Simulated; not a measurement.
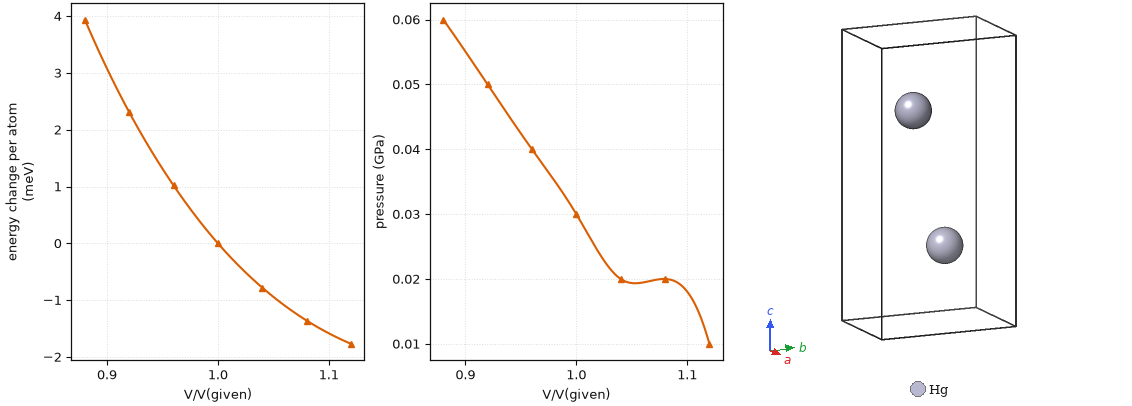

Plotted: energy change per atom and pressure against V/V(given) for Hg, space group P6_3/mmc (No. 194). The conventional cell is drawn beside the plot.

The given structure:
```xyz
2
Lattice="5.5050 0.0000 0.0000 -2.7525 4.7675 0.0000 0.0000 0.0000 8.8416" Properties=species:S:1:pos:R:3 pbc="T T T"
Hg    0.0000    3.1783    2.2104
Hg    2.7525    1.5892    6.6312
```

How it was computed, with an electronic-structure code: plane-wave DFT, scalar-relativistic PAW made under PBE with cores redone for the functional, no dispersion; the given relaxed cell is scaled uniformly, energy at zero smearing counts from the unscaled cell, pressure at the given Fermi-Dirac smearing is positive in compression. Level: revPBE, no spin polarisation.

- wave cutoff: 420 eV
- smearing width: 0.1 eV
- k mesh: 8×8×4

V(given) is 116.02 Å³/atom.

Question: What does the energy change per atom do across the range?

Answer: It falls from 3.94 meV at V/V(given) 0.88 to −1.77 meV at 1.12.

Question: Read off the course of the pressure.

Answer: It falls from 0.06 GPa at V/V(given) 0.88 to 0.01 GPa at 1.12.

Keep in mind: no dispersion: the cell expands far past the measured one; the volumes run don't bracket the minimum of the energy, so any equilibrium value is extrapolated.

Cost: 7 timed runs behind this (revPBE equation of state; inputs of 2 atoms) took 1.6 to 2.9 s of wall time each (median 2 s), on 2 threads (processor not recorded). The program was a development build.
